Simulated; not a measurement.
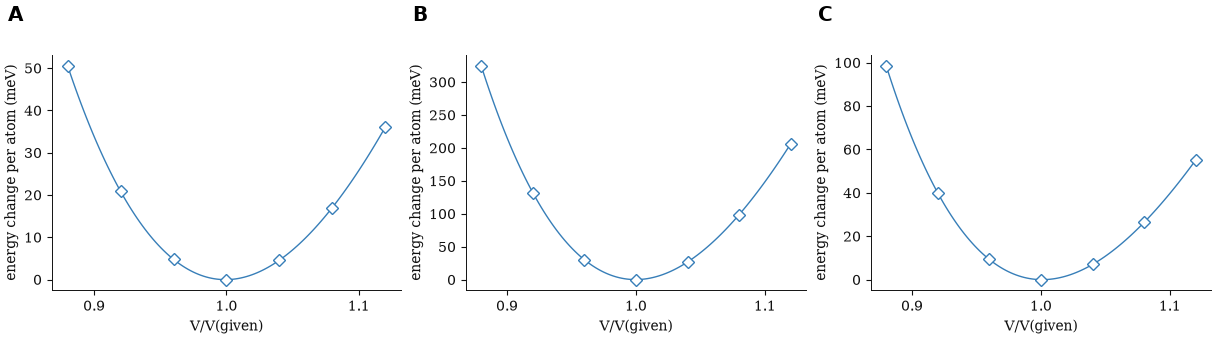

Each panel shows the energy change per atom against V/V(given) for one of these solids: Ag, Fm-3m (No. 225), 17.8 Å³/atom; Be, Fm-3m (No. 225), 7.9 Å³/atom; Os, P6_3/mmc (No. 194), 14.3 Å³/atom.

Method: plane-wave DFT, scalar-relativistic PAW made under PBE with cores redone for the functional, no dispersion; the given relaxed cell is scaled uniformly, energy at zero smearing counts from the unscaled cell, pressure at the given Fermi-Dirac smearing is positive in compression. Level: PBE, no spin polarisation.

Match the panels to the solids.

A is Be (energy change per atom from 0.00 meV to 50.53 meV, V0 7.87 Å³/atom, B0 120 GPa); B is Os (energy change per atom from 0 meV to 324 meV, V0 14.28 Å³/atom, B0 397 GPa); C is Ag (energy change per atom from 0.00 meV to 98.48 meV, V0 17.85 Å³/atom, B0 90.4 GPa).

Timing: 21 timed runs behind this (PBE equation of state) took 3.3 to 17 s of wall time each (median 4.8 s), on one thread (processor not recorded). The program was a development build.
